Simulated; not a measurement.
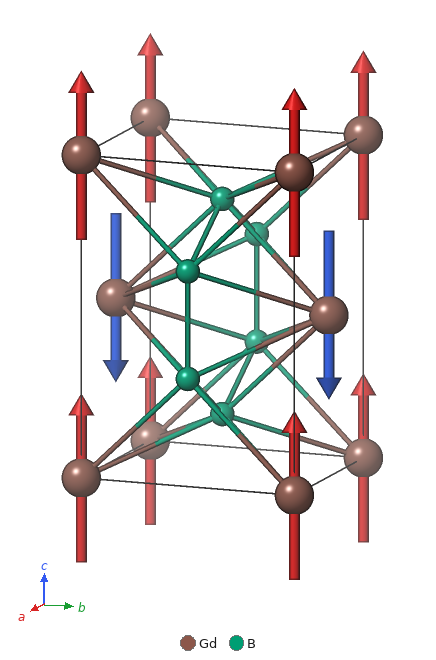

Ball-and-stick model, viewed slightly off an axis. The outline marks the cell (the run's own, in a reduced setting). Arrows are the site magnetic moments above 0.25 μB (those induced on non-metal atoms are left out); longer means larger, and red and blue are up and down (without spin-orbit coupling the axis itself is arbitrary).

This is the state reached for GdB2. Electronic-structure method: DFT PBE, scalar-relativistic, plane waves, PAW. Parameters: plane waves up to 420 eV, k-points about 0.18 Å⁻¹ apart, Gaussian smearing of 0.05 eV, collinear spins.

Question: Classify the order and state the moments.

Answer: Antiferromagnetic (within this cell). Site moments: 1 Gd +6.9 μB and 1 Gd −6.9 μB. The net spin moment of the whole cell is 0.0 μB.

Provenance: a structure type known for this compound. Earlier steps of the study may have refined or changed the cell and positions. It went into a calculation with the program.

Time and hardware: the PBE single point behind this (6 atoms in its input) took 42 s (wall time) on 2 threads of Intel Xeon Platinum 8259CL (Skylake/Cascade Lake), with a peak memory of 0.92 GiB. The host was shared, so the time is rough. The program was a development build.
